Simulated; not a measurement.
# Two runs on Al

System: Al (Im-3m, 1 atom in the cell).
Method of run A: DFT LDA, scalar-relativistic, plane waves, PAW, no spin polarisation.

The structure was made by a generator, so it may or may not be a known phase. Text and figures count atoms from 1; the logs count them from 0 in places.

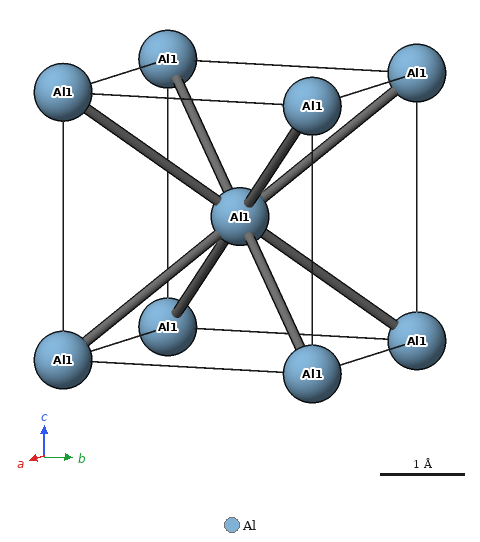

**Figure 1.** The structure as given in the input (ball-and-stick view of the cell 2 times as large as that of the calculation, set on its symmetry axes, seen slightly off an axis; atoms are numbered from 1 in the order of the input).

### Input, run A
```yaml
crystal:
  lattice:
    - [-1.6175318002, 1.6175318002, 1.6175318002]
    - [1.6175318002, -1.6175318002, 1.6175318002]
    - [1.6175318002, 1.6175318002, -1.6175318002]
  atoms:
    - { symbol: Al, position: [0.0, 0.0, 0.0] }
basis:
  ecutwfc: 420
kpoints:
  mp_grid: { grid: [24, 24, 24] }
  band_path:
    path:
      - [[0.0, 0.0, 0.0], [0.5, -0.5, 0.5], [0.0, 0.0, 0.5], [0.0, 0.0, 0.0], [0.25, 0.25, 0.25], [0.5, -0.5, 0.5]]
      - [[0.25, 0.25, 0.25], [0.0, 0.0, 0.5]]
    npoints: 14
hamiltonian:
  xc: lda
scf:
  occupations: { method: gaussian, width: 0.1 }
  n_extra_bands: 6
output:
  forces: true
  stress: true
  eigenvalues: true
  populations: true
  dos: { projected: true, de: 0.02, nscf_kmesh: { grid: [29, 29, 29] } }
  bader: true
  write_density: true
  write_potential: true
  elf: true
  volumetric_format: npy
```

Command:
```bash
dft run input.yaml --threads 1 --pin off --max-ram 2560MiB --backend cpu --events-out ev --progress --plain --runs-dir out
```

Hardware: 1 thread of Intel Xeon @ 2.50GHz (Skylake/Cascade Lake), 189 GiB of memory available, shared host.

### Output, shortened to warnings, some set-up lines, iterations and results (run A)
```
Basis set: ecut = 420 eV, 321 PW (Γ)
Symmetry: 48 space group operations
k-points: 413 of 13824
Initial density: superposition of atomic densities (neutral atoms: chi_scale 0, normalization atom), corrected by the library's trained network
[...]
SCF iter   1: F=—  HF=-512.772940 eV  |F-HF|=—  |Δ(HF+E_count)|=         —  Δρ=2.83e-3  dr2=1.33e-3  ethr=1.77e-3  ⟨swp⟩=4.8  Hψ=25932  notcnv=0
SCF iter   2: F=—  HF=-512.772503 eV  |F-HF|=—  |Δ(HF+E_count)|=   4.37e-4  Δρ=1.26e-3  dr2=2.53e-4  ethr=4.43e-5  ⟨swp⟩=1.0  Hψ=6608  notcnv=0  defer=11
SCF iter   3: F=—  HF=-512.772405 eV  |F-HF|=—  |Δ(HF+E_count)|=   9.78e-5  Δρ=3.90e-5  dr2=1.25e-7  ethr=8.44e-6  ⟨swp⟩=1.9  Hψ=3159  notcnv=0  defer=11
SCF iter   4: F=—  HF=-512.772405 eV  |F-HF|=—  |Δ(HF+E_count)|=   2.26e-7  Δρ=3.80e-6  dr2=7.16e-10  ethr=4.15e-9  ⟨swp⟩=1.2  Hψ=2750  notcnv=0  defer=11
SCF iter   5: F=-512.772405 eV  HF=-512.772405 eV  |F-HF|=1.48e-12  |Δ(HF+E_count)|=  6.09e-10  Δρ=1.65e-7  dr2=1.33e-12  ethr=2.39e-11  ⟨swp⟩=2.1  Hψ=3269  notcnv=0  defer=11
SCF iter   6: F=-512.772405 eV  HF=-512.772405 eV  |F-HF|=1.14e-13  |Δ(HF+E_count)|=  1.71e-12  Δρ=7.41e-9  dr2=5.37e-15  ethr=1.00e-12  ⟨swp⟩=6.1  Hψ=14713  notcnv=0
SCF 1 converged in 6 iterations: F = -512.772405 eV  dr2 = 5.37e-15
NSCF: frozen V_eff on 86 k-points
NSCF: frozen V_eff on 680 k-points
SCF converged after 6 iterations
Free energy (F): -512.772405 eV
Harris-Foulkes:  -512.772405 eV  (|F-HF|=1.14e-13)
Internal energy: -512.770352 eV  (E = F + TS)
E sigma→0 (E₀):  -512.771379 eV
Entropy (-TS):   -0.002053 eV (-2.053 meV/atom)
Fermi energy:    7.442369 eV
--- Per-component energies (eV) ---
  E_band       = 9.482902
  E_kinetic    = 22.395210
  E_local      = 8.860007  (includes V_loc(G=0)·N_el)
  E_nonlocal   = 11.116849
  E_hartree    = 0.060460
  E_xc         = -39.159805
  E_vxc        = -29.059248  (∫ρ·V_xc dr)
  E_paw        = -443.204849  (= ΣΔE_a)
  E_vpaw       = -3.950833  (= ΣTr[D̂ρ^β])
  E_aug_tail   = -0.000004  (compensation charges beyond the density's cutoff)
  E_ewald      = -72.893937
  E_core_change = 0.055717  (= ΣΔE_core)
  E_smearing   = -0.002053  (= −TS)
  E_closure    = 0.000000  (closes the sum)
  Σ components = -512.772405   (vs F -512.772405, Δ=0.00e0)
--- Forces (eV/Å), atoms counted from 1 ---
  atom   1  Al    -0.00000000     0.00000000     0.00000000
  max |Σ_I F_I| component: 6.78e-32 eV/Å
--- Stress (GPa, compression-positive) ---
       -2.964194       0.000000      -0.000000
        0.000000      -2.964194      -0.000000
       -0.000000       0.000000      -2.964194
  P = ⅓ Tr σ = -2.9642 GPa (-29.642 kbar)
--- Löwdin populations: 1 site ---
  site symbol       q [e]
     0     Al      2.9566
  spilling = 0.014463 (of n_electrons = 3.000000)
--- Bader charges: 1 site ---
  site symbol  charge [e]  shift [e]
     0     Al      0.0000     0.0000
  estimated error of the sums over rays = 1.9e-7 e
```

The input of run B differs as follows (lines with − go, lines with + come):
```diff
-  xc: lda
+  xc: pbe
```

How does run B compare with run A?

The total energies belong to different methods, so their difference says nothing on which is more stable or more accurate. The pressure goes from −2.96 to −0.02 GPa. The functional changes from LDA to PBE. Along LDA, PBEsol, PBE and RPBE the binding weakens and the preferred volume grows, so the same cell is under more pressure with the later ones. The number of SCF iterations is the same.

### Output, shortened to warnings, some set-up lines, iterations and results (run B)
```
Basis set: ecut = 420 eV, 321 PW (Γ), exchange–correlation on 40×40×40 points (8 copies of the dense FFT grid, shifted against one another)
Symmetry: 48 space group operations
k-points: 413 of 13824
Initial density: superposition of atomic densities (neutral atoms: chi_scale 0, normalization atom), corrected by the library's trained network
[...]
SCF iter   1: F=—  HF=-537.408398 eV  |F-HF|=—  |Δ(HF+E_count)|=         —  Δρ=6.34e-4  dr2=5.20e-5  ethr=1.77e-3  ⟨swp⟩=4.5  Hψ=25068  notcnv=0  defer=6
SCF iter   2: F=—  HF=-537.408403 eV  |F-HF|=—  |Δ(HF+E_count)|=   5.02e-6  Δρ=3.17e-4  dr2=1.29e-5  ethr=1.73e-6  ⟨swp⟩=1.8  Hψ=6969  notcnv=0  defer=11
SCF iter   3: F=-537.408405 eV  HF=-537.408405 eV  |F-HF|=3.60e-8  |Δ(HF+E_count)|=   1.92e-6  Δρ=1.97e-5  dr2=7.28e-8  ethr=4.31e-7  ⟨swp⟩=2.0  Hψ=3262  notcnv=0  defer=11
SCF iter   4: F=-537.408405 eV  HF=-537.408405 eV  |F-HF|=1.53e-10  |Δ(HF+E_count)|=   3.25e-8  Δρ=6.21e-6  dr2=4.64e-9  ethr=2.43e-9  ⟨swp⟩=1.0  Hψ=2650  notcnv=0  defer=11
SCF iter   5: F=-537.408405 eV  HF=-537.408405 eV  |F-HF|=1.82e-12  |Δ(HF+E_count)|=  4.62e-10  Δρ=1.39e-7  dr2=1.21e-12  ethr=1.55e-10  ⟨swp⟩=2.0  Hψ=3259  notcnv=0  defer=11
SCF iter   6: F=-537.408405 eV  HF=-537.408405 eV  |F-HF|=1.14e-13  |Δ(HF+E_count)|=  2.16e-12  Δρ=2.02e-8  dr2=7.72e-14  ethr=1.00e-12  ⟨swp⟩=5.4  Hψ=14266  notcnv=0
SCF 1 converged in 6 iterations: F = -537.408405 eV  dr2 = 7.72e-14
NSCF: frozen V_eff on 86 k-points
NSCF: frozen V_eff on 680 k-points
SCF converged after 6 iterations
Free energy (F): -537.408405 eV
Harris-Foulkes:  -537.408405 eV  (|F-HF|=1.14e-13)
Internal energy: -537.406500 eV  (E = F + TS)
E sigma→0 (E₀):  -537.407453 eV
Entropy (-TS):   -0.001905 eV (-1.905 meV/atom)
Fermi energy:    7.658357 eV
--- Per-component energies (eV) ---
  E_band       = 10.055925
  E_kinetic    = 22.313825
  E_local      = 9.510416  (includes V_loc(G=0)·N_el)
  E_nonlocal   = 10.469126
  E_hartree    = 0.061200
  E_xc         = -39.563882
  E_vxc        = -28.722019  (∫ρ·V_xc dr)
  E_paw        = -467.303246  (= ΣΔE_a)
  E_vpaw       = -3.637822  (= ΣTr[D̂ρ^β])
  E_aug_tail   = -0.000002  (compensation charges beyond the density's cutoff)
  E_ewald      = -72.893937
  E_smearing   = -0.001905  (= −TS)
  E_closure    = 0.000000  (closes the sum)
  Σ components = -537.408405   (vs F -537.408405, Δ=0.00e0)
--- Forces (eV/Å), atoms counted from 1 ---
  atom   1  Al    -0.00000000     0.00000000    -0.00000000
  max |Σ_I F_I| component: 2.88e-32 eV/Å
--- Stress (GPa, compression-positive) ---
       -0.021867       0.000000      -0.000000
       -0.000000      -0.021867       0.000000
        0.000000      -0.000000      -0.021867
  P = ⅓ Tr σ = -0.0219 GPa (-0.219 kbar)
--- Löwdin populations: 1 site ---
  site symbol       q [e]
     0     Al      2.9535
  spilling = 0.015486 (of n_electrons = 3.000000)
--- Bader charges: 1 site ---
  site symbol  charge [e]  shift [e]
     0     Al      0.0000     0.0000
  estimated error of the sums over rays = 1.1e-7 e
```

### The two runs side by side

| quantity | run A | run B |
| --- | --- | --- |
| outcome | converged | converged |
| free energy per atom (eV) | −512.7724 | −537.4084 |
| energy per atom, smearing taken to zero (eV) | −512.7714 | −537.4075 |
| gap on the mesh (eV) | 0.00 | 0.00 |
| pressure (GPa) | −2.96 | −0.02 |
| largest force (eV/Å) | 0.000 | 0.000 |
| SCF iterations | 6 | 6 |
| irreducible k-points | 413 | 413 |
| plane waves at Γ | 321 | 321 |
| wall time (shared host) | 33 s | 37 s |
